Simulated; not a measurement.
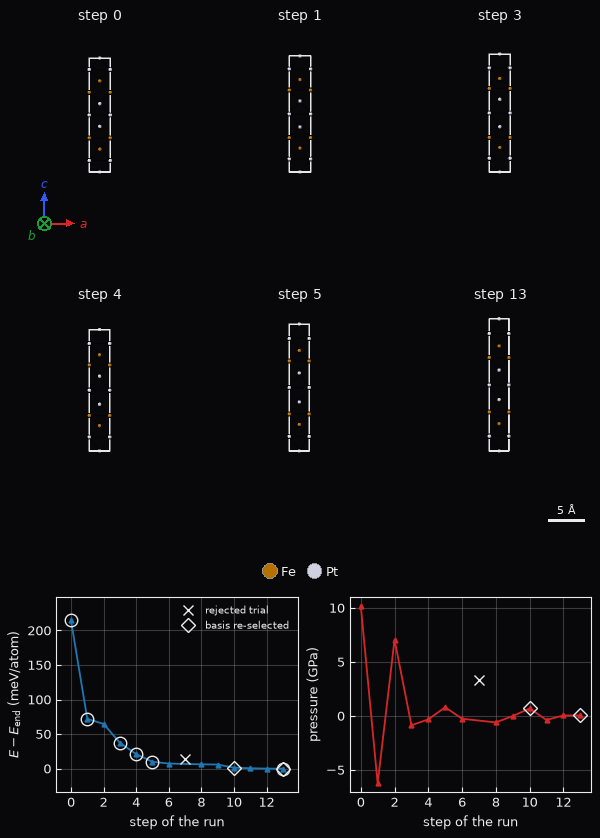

Frames of a relaxation of solid Fe$_{2}$Pt$_{3}$ (a generated structure, set up in Fmmm) (coarse preliminary run), marked on the history of the run. The picture is a ball-and-stick view of the conventional cell (2 times the calculation's cell), seen along the b axis. Lengths and directions refer to the drawn axes.

These are results of DFT PBE, scalar-relativistic, plane waves, PAW, not measurements.

Input file:
```yaml
crystal:
  lattice:
    - [0.0, 2.11183647, 8.05162893]
    - [2.08672631, 0.0, 8.05162893]
    - [2.08672631, 2.11183647, 0.0]
  atoms:
    - { symbol: Fe, position: [0.7, 0.7, 0.3], spin: 4.0 }
    - { symbol: Fe, position: [0.3, 0.3, 0.7], spin: 4.0 }
    - { symbol: Pt, position: [0.1, 0.1, 0.9] }
    - { symbol: Pt, position: [0.5, 0.5, 0.5] }
    - { symbol: Pt, position: [0.9, 0.9, 0.1] }
basis:
  ecutwfc: 420
kpoints:
  mp_grid: { grid: [6, 6, 6] }
hamiltonian:
  xc: pbe
scf:
  occupations: { method: gaussian, width: 0.1 }
  lower_state_search: "off"
output:
  forces: true
  stress: true
  eigenvalues: true
  populations: true
magnetization:
  spin_polarized: true
relax:
  adjacent_minimum: "off"
  f_tol: 0.04
  max_steps: 70
  cell: { stress_tol: 0.4 }
```

Launched with:
```bash
dft run input.yaml --threads 4 --pin off --max-ram 8192MiB --backend cpu --events-out ev --progress --plain --runs-dir out
```

### What happens along the run?

The largest moves relative to the cell, 0.22 Å, are those of Pt3 and Pt5. Pt3 goes along +c. Largest moves by element: Pt 0.22 Å, Fe 0.12 Å. The drawn cell changes as follows: a = b 2.969 → 2.767 Å (−6.8 %), c 16.103 → 18.686 Å (+16.0 %), γ 90.7° → 90.0°; the volume changes by +0.8 %. Some distances before and after: Pt3–Pt4 2.636 → 2.860 Å, Pt3–Pt3 2.969 → 2.767 Å, Fe1–Fe1 2.969 → 2.767 Å, Fe1–Fe2 2.656 → 2.552 Å. The space group (tolerance 0.01 Å) goes from Fmmm (No. 69) to I4/mmm (No. 139). The energy falls by 215 meV per atom in 10 accepted moves (13 points after the start). Largest force component: 2.7 eV/Å at the start, 0.033 eV/Å at the end. The pressure goes from 10.21 to 0.05 GPa. The line search rejected the trial step at point 7 of the run, counted from 0. At 2 points the geometry stayed and the basis and grid were re-selected for the new cell (energy shift of 4.6 meV per atom at most each time). The run took 2.8 min on 4 threads of AMD EPYC (Zen 3) (shared host), peak memory 0.65 GiB. Energy changes below include the shifts from bases selected anew. From step 0 to 1: Pt atoms move most (0.20 Å), volume +5.3 %, energy −142 meV per atom. From step 1 to 3: Pt atoms move most (0.07 Å), volume −3.2 %, energy −34.6 meV per atom. From step 3 to 4: volume −0.6 %, energy −16.4 meV per atom. From step 4 to 5: Pt atoms move most (0.03 Å), volume −1.1 %, energy −11.2 meV per atom. From step 5 to 13: Fe atoms move most (0.05 Å), volume +0.6 %, energy −9.9 meV per atom.

```tsv
step	E − E(0), meV/atom	largest force component, eV/Å	pressure, GPa	volume, Å³/atom	note
0	0.00	2.6851	10.21	14.193	
1	-142.49	0.6201	-6.25	14.943	
2	-149.83	1.1905	7.06	14.039	
3	-177.07	0.1709	-0.86	14.459	
4	-193.47	0.1376	-0.31	14.373	
5	-204.67	0.2754	0.81	14.221	
6	-207.17	0.0914	-0.26	14.293	
7	-200.45	0.3774	3.30	14.072	rejected
8	-208.32	0.0815	-0.60	14.306	
9	-208.60	0.0292	-0.01	14.264	
10	-213.20	0.0265	0.70	14.264	same geometry, new basis
11	-213.96	0.0933	-0.37	14.330	
12	-214.51	0.0327	0.05	14.307	
13	-214.54	0.0328	0.05	14.307	same geometry, new basis
```
